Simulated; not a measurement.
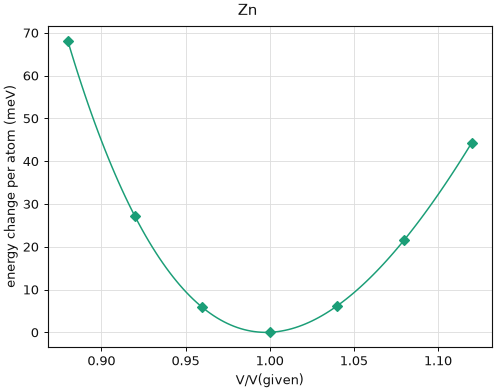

The figure shows the energy change per atom against V/V(given) for Zn, space group P6/mmm (No. 191).

The given structure:
```
CELL_PARAMETERS angstrom
4.35289 0.00000 0.00000
-2.17644 3.76971 0.00000
0.00000 0.00000 2.67824
ATOMIC_POSITIONS crystal
Zn 0.00000 0.00000 0.00000
Zn 0.33333 0.66667 0.50000
Zn 0.66667 0.33333 0.50000
```

Computed with an electronic-structure code: plane-wave DFT, scalar-relativistic PAW made under PBE with cores redone for the functional, no dispersion; the given relaxed cell is scaled uniformly, energy at zero smearing counts from the unscaled cell, pressure at the given Fermi-Dirac smearing is positive in compression. Level: r2SCAN, no spin polarisation.

wave cutoff 500 eV; smearing width 0.1 eV; k mesh 10×10×13.

V(given) is 14.65 Å³/atom.

From this curve and the settings, what does the calculation give for the pressure at the same points?

The pressure falls from 14.47 GPa at V/V(given) 0.88 to −6.93 GPa at 1.12, and changes sign near 1.00.

```tsv
V/V(given)	pressure (GPa)
0.88	14.47
0.92	8.37
0.96	3.61
1.00	-0.11
1.04	-3.00
1.08	-5.23
1.12	-6.93
```

Timing: 7 timed runs behind this (r2SCAN equation of state; inputs of 3 atoms) took 14 to 29 s of wall time each (median 21 s), on one thread of Intel Xeon Platinum 8259CL (Skylake/Cascade Lake). The hosts were shared, and the program was a development build.
